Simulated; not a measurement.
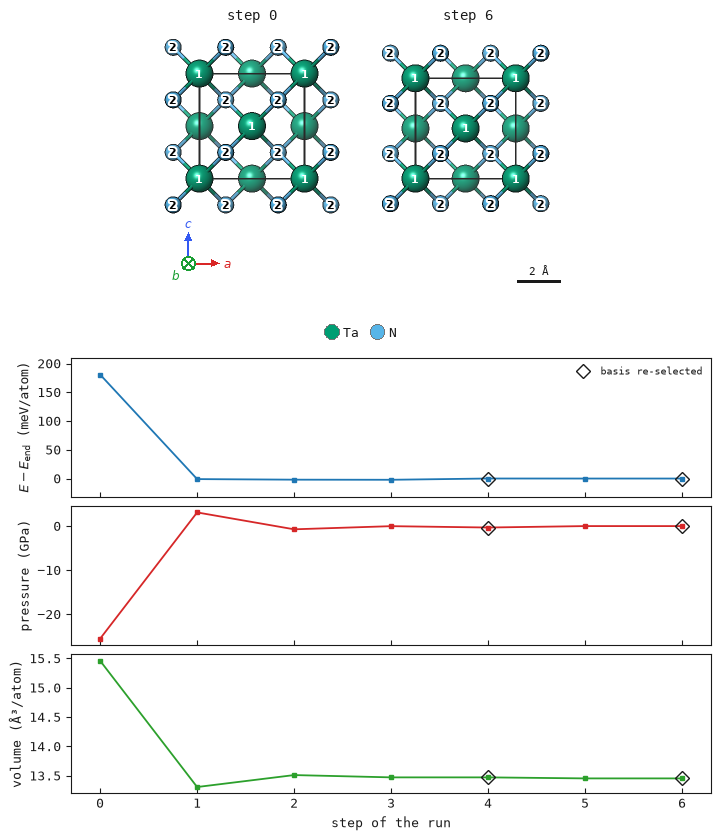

First and last geometry of a relaxation of solid TaN (a generated structure, set up in F-43m), with the history of the run. The picture is a ball-and-stick view of the conventional cell (4 times the calculation's cell), seen along the b axis. Lengths and directions refer to the drawn axes.

The run lets cell and atoms move.

All numbers below come from Kohn-Sham DFT of a periodic cell, PBE, built-in PAW.

Input
```yaml
crystal:
  lattice:
    - [0.0, 2.49114377, 2.49114377]
    - [2.49114377, 0.0, 2.49114377]
    - [2.49114377, 2.49114377, 0.0]
  atoms:
    - { symbol: Ta, position: [0.0, 0.0, 0.0] }
    - { symbol: "N", position: [0.25, 0.25, 0.25] }
hamiltonian:
  xc: pbe
  pseudopotentials: { kind: paw }
kpoints:
  mp_grid: { grid: [9, 9, 9] }
scf:
  occupations: { method: fermi_dirac, width: 0.05 }
output:
  forces: true
  stress: true
  eigenvalues: true
  write_density: true
  write_potential: true
  elf: true
  volumetric_format: npy
relax:
  f_tol: 0.01
  max_steps: 40
  cell: { stress_tol: 0.05 }
```

Command:
```bash
dft run input.yaml --threads 2 --pin off --max-ram 5632MiB --backend cpu --events-out ev --progress --plain --runs-dir out
```

Did the run converge, and what did it change?

Answer. It converged. No atom moves by more than 0.005 Å relative to the cell. Cell: a = b = c 4.982 → 4.757 Å (−4.5 %). Volume −13.0 %. Among the contacts that change: Ta1–Ta1 3.523 → 3.364 Å, Ta1–N2 2.157 → 2.060 Å. The space group stays F-43m (No. 216). Over 4 accepted moves (6 points after the start) the energy falls by 181 meV per atom. All forces vanish by symmetry, so only the cell relaxes. Pressure: −25.54 GPa at the start and 0.00 GPa at the end. At 2 points the geometry stayed and the basis and grid were re-selected for the new cell (energy shift of 2.2 meV per atom at most each time). Cost: 9.5 s on 2 threads of Intel(R) Xeon(R) Processor @ 2.70GHz, on a shared host, peak memory 0.34 GiB.
